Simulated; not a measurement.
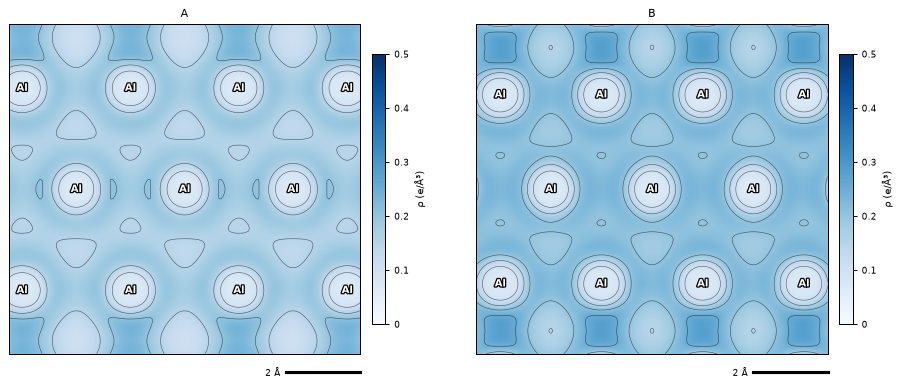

Al. The valence pseudo-density of two cells that differ in size, on the (110) plane of each (indices in the axes of the calculation cell), at one length scale and on one colour scale; one has 15.1 and the other 18.6 Å³ an atom.

Computed with an electronic-structure code, DFT, PBE, plane waves (420 eV) with PAW, scalar-relativistic.

The larger cell:

```yaml
crystal:
  lattice:
    - [4.70298, 0.00000, 0.00000]
    - [-2.35149, 4.07290, 0.00000]
    - [0.00000, 0.00000, 2.90984]
  atoms:
    - { symbol: Al, position: [0.00000, 0.00000, 0.00000] }
    - { symbol: Al, position: [0.33333, 0.66667, 0.50000] }
    - { symbol: Al, position: [0.66667, 0.33333, 0.50000] }
```

The smaller cell: a = 4.393 Å, b = 4.393 Å, c = 2.718 Å, α = 90.00°, β = 90.00°, γ = 120.00°.

> Which is the denser cell? Describe the effect of the change.

Panel B is the smaller cell, by 19 % in volume. From the larger cell to the smaller, one Al–Al contact goes from 2.91 to 2.72 Å, and the density at its midpoint from 0.18 to 0.22 e/Å³; the pressure goes from −4.3 to 12 GPa.

Of two timed runs behind this (PBE equation of state; inputs of 3 atoms), the shorter needed 3.3 s of wall time and the longer 4.9 s, on one thread of Intel Xeon Platinum 8259CL (Skylake/Cascade Lake). The hosts were shared, and the program was a development build.
